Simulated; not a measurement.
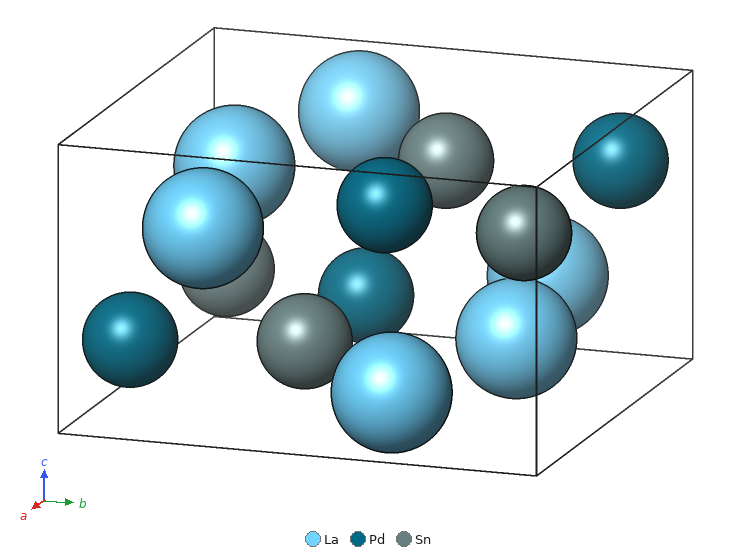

Spheres-only drawing of the structure, looking slightly off an axis. The frame is the simulation cell; atoms at its boundary are shown with their periodic copies.

```xyz
12
Lattice="7.5979 0.0000 0.0000 0.0000 8.0306 0.0000 0.0000 0.0000 4.7434" Properties=species:S:1:pos:R:3 pbc="T T T"
La    3.7069    1.6160    3.5575
La    3.8909    6.4146    1.1858
La    0.0920    5.6313    1.1858
La    7.5059    2.3993    3.5575
Pd    5.3238    4.6981    3.5855
Pd    2.2741    3.3325    1.2138
Pd    6.0731    0.6828    1.2138
Pd    1.5248    7.3479    3.5855
Sn    6.1803    7.3336    3.5732
Sn    1.4176    0.6971    1.2015
Sn    5.2165    3.3183    1.2015
Sn    2.3813    4.7124    3.5732
```

Method used: DFT, PAW plane waves, PBE. It ran with a plane-wave cutoff of 420 eV, k-grid 5×4×7, Fermi-Dirac smearing of 0.1 eV, no spin polarisation.

What does a Bader analysis give?

La +1.37 e; Sn -0.33 e; Pd -1.04 e.

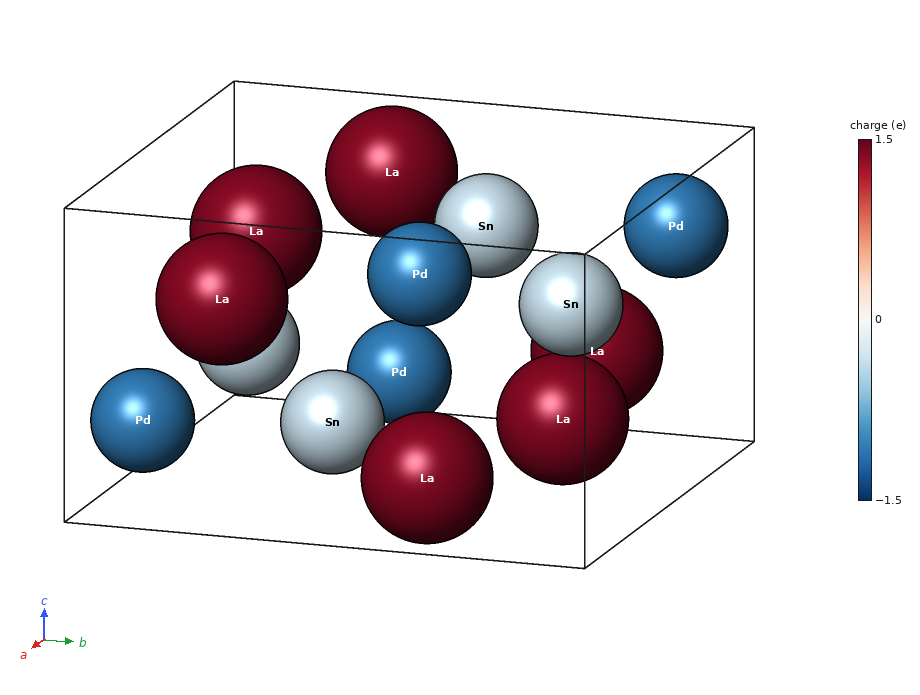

The atoms coloured by those charges.

Provenance: a generated cell, made by putting these elements into a known structure type (the compound may or may not exist in this form); not relaxed. It was the input of a calculation with the program.

Run time: the run behind this (12 atoms in its input) took 5.7 min of wall time on one thread (processor not recorded). The program was a development build.
